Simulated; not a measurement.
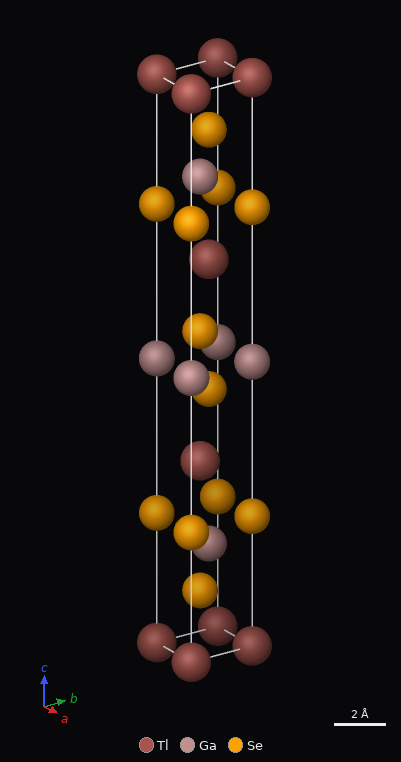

Spheres-only representation of a periodic structure, projected slightly off an axis. Lines trace the edges of the conventional unit cell.

TlGaSe$_{2}$, space group R-3m (No. 166), a = 3.829 Å, b = 3.829 Å, c = 23.089 Å, α = 90.00°, β = 90.00°, γ = 120.00°. The structure comes from a structure type filled with these elements by a generator (whether the compound takes this form wasn't checked). Earlier steps of the study may have refined or changed the cell and positions. It went into a calculation with the program.

This one geometry was computed with an electronic-structure code (DFT, plane waves, PAW) at four levels of theory: r2SCAN, LDA, PBE and PBE with spin-orbit coupling. It was relaxed beforehand with r2SCAN.

Which level gives the highest pressure at this volume, and what does that say about its equilibrium volume?

Answer. Highest: PBE (1.6 GPa) and PBE with spin-orbit coupling (1.4 GPa), which points to the largest equilibrium volume. Lowest, with the smallest volume: LDA (-3.4 GPa). Levels within 0.5 GPa of each other can't be told apart.

How does the band gap change with the level of theory?

Answer. All levels give a metal.

Collect the results in a table.

Answer.
| level | cutoff (eV) | k-mesh of the run's cell | gap (eV) | pressure (GPa) |
| --- | --- | --- | --- | --- |
| r2SCAN | 500 | 8×8×8 | metal | 0.0 |
| LDA | 420 | 8×8×8 | metal | -3.4 |
| PBE | 420 | 8×8×8 | metal | 1.6 |
| PBE with spin-orbit coupling | 420 | 8×8×8 | metal | 1.4 |

Gaps are taken on the k-mesh, the band path or extra points of each run.

Timing: 4 timed runs behind this (inputs of 4 atoms) needed 15 to 92 s of wall time each, on 2 threads of Arm Neoverse N1. Among them: LDA single point, 15 s; PBE band structure, 19 s; r2SCAN single point, 35 s. Launch command: `dft run input.yaml --threads 2 --pin off --max-ram 2211MiB --backend cpu --events-out ev --progress --plain --runs-dir out`. Each time covers all that its run computed. The hosts were shared with other jobs. The program was a development build.
